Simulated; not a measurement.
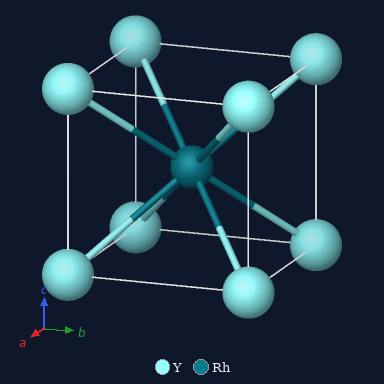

System: YRh, space group Pm-3m (No. 221) (cell built by us, not taken from a database). The picture shows the conventional cell.

Input of the run:
```
crystal:
  lattice:
    - [3.4324975067, 0.0, 0.0]
    - [0.0, 3.4324975067, 0.0]
    - [0.0, 0.0, 3.4324975067]
  atoms:
    - { symbol: "Y", position: [0.0, 0.0, 0.0] }
    - { symbol: Rh, position: [0.5, 0.5, 0.5] }
basis:
  ecutwfc: 420
  ecutrho_ratio: 4
kpoints:
  mp_grid: { grid: [10, 10, 10] }
hamiltonian:
  xc: pbe
scf:
  occupations: { method: methfessel_paxton, width: 0.2 }
output: {}
phonons:
  supercell: [2, 2, 2]
  qpath:
    path:
      - [[0.0, 0.0, 0.0], [0.0, 0.5, 0.0], [0.5, 0.5, 0.0], [0.0, 0.0, 0.0], [0.5, 0.5, 0.5], [0.0, 0.5, 0.0]]
      - [[0.5, 0.5, 0.5], [0.5, 0.5, 0.0]]
    npoints: 6
  electrical_resistivity: { mesh: [20, 20, 20], temperatures: [50, 100, 200, 300, 500] }
  superconductivity: { mesh: [20, 20, 20], eliashberg_equations: false }
```

Run as:
```bash
dft run input.yaml --threads 8 --pin off --max-ram 15360MiB --backend cpu --events-out ev --progress --plain --runs-dir out
```

Computed with an electronic-structure code: plane-wave density functional theory, PAW datasets, Methfessel-Paxton smearing 0.2 eV: resistivity and Hall coefficient from the Boltzmann equation with scattering by harmonic phonons alone, displaced supercell. Level: PBE, no spin polarisation.

- PAW set: soft_2
- wave cutoff: 420 eV
- k mesh: 10×10×10
- supercell: (2, 2, 2)
- fine mesh: 20×20×20

The resistivity zz equals the resistivity xx.

What does the calculation give for the resistivity xx against temperature? The temperature takes the values 50, 100, 200, 300, 500 K.

The resistivity xx rises from 1.1 μΩ·cm at temperature 50 K to 17.7 μΩ·cm at 500 K. The transport lambda xx is 0.12. The transport lambda zz is 0.12. The plasma energy xx is 3.35 eV. The plasma energy zz is 3.35 eV.

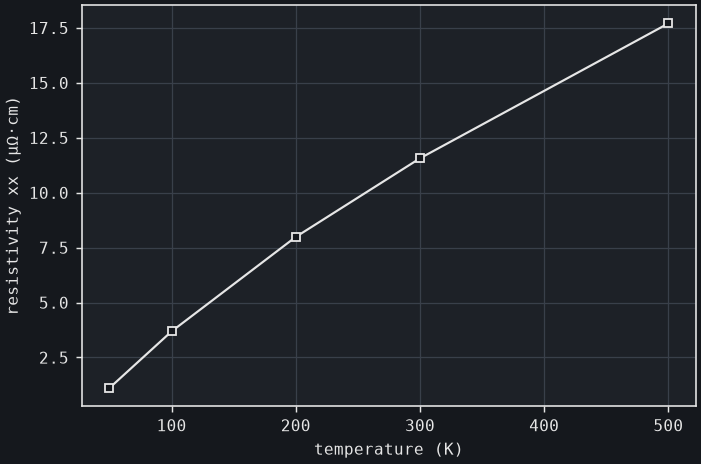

Caveats: not converged in the fine mesh; small supercell, couplings not converged in it.

Timing: the PBE phonon run behind this took 12 s (wall time) on 8 threads of AMD EPYC 9R45 (Zen 5), with a peak memory of 2.3 GiB. The host was shared, so the time is rough. The program was a development build.
